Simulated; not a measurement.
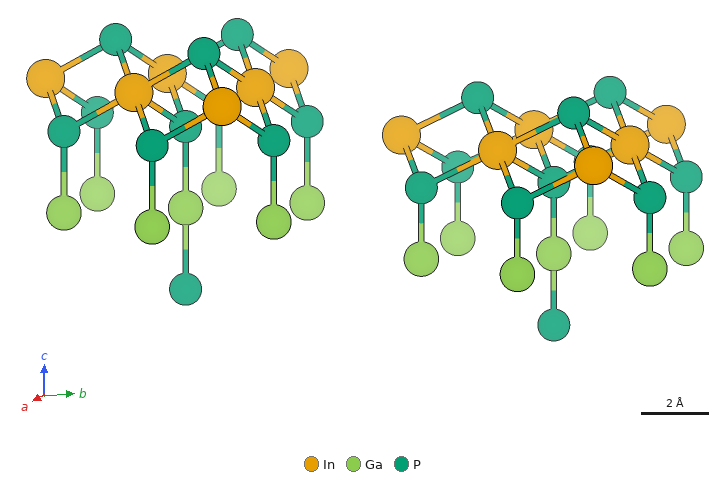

Two geometries of solid InGaP$_{2}$ (built on the AlCuO2-166 type type), drawn at one scale. One is the start of a relaxation, the other its converged end. The picture is a ball-and-stick view of the atoms within 5.0 Å of the atom that moves most (axes of the conventional cell (3 times the calculation's cell)), seen slightly off an axis. Lengths and directions refer to the drawn axes.

Method: DFT, PBEsol, plane waves, PAW. Set-up: plane-wave cutoff 420 eV; k-point mesh 6 × 6 × 6; occupations fermi dirac; smearing width 0.03 eV; no spin polarisation; cell and atoms relaxed; force threshold 0.01 eV/Å; at most 120 steps.

Question: Which of the two is the end point?

Answer: The right one is the relaxed one. After 7 accepted moves (9 points after the start) the energy has fallen by 200 meV per atom. The largest force component goes from 1.9 to 0.00073 eV/Å. Pressure: 2.14 GPa at the start and 0.01 GPa at the end. The SCF was repeated twice at an unchanged geometry on a basis and grid sized afresh for the cell, which shifted the energy by 1.4 meV per atom at most. The largest moves relative to the cell, 0.077 Å, are those of P atoms. Ga and In stay in place. The volume changes by +7.6 %, with a = b 3.800 → 4.138 Å (+8.9 %), c 22.657 → 20.567 Å (−9.2 %). Some distances before and after: Ga–P 2.490 → 2.183 Å, In–P 2.543 → 2.693 Å. Bond angles that change, for instance: P–In–P 83.3° → 79.6°, In–P–In 96.7° → 100.4°, P–In–P 96.7° → 100.4°. The space group stays R-3m (No. 166).

The PBEsol relaxation behind this (4 atoms in its input) took 27 s (wall time) on 2 threads of Arm Neoverse V1, with a peak memory of 0.43 GiB. Launch command: `dft run input.yaml --threads 2 --pin off --max-ram 2211MiB --backend cpu --events-out ev --progress --plain --runs-dir out`. The host was shared, so the time is rough. The program was a development build.
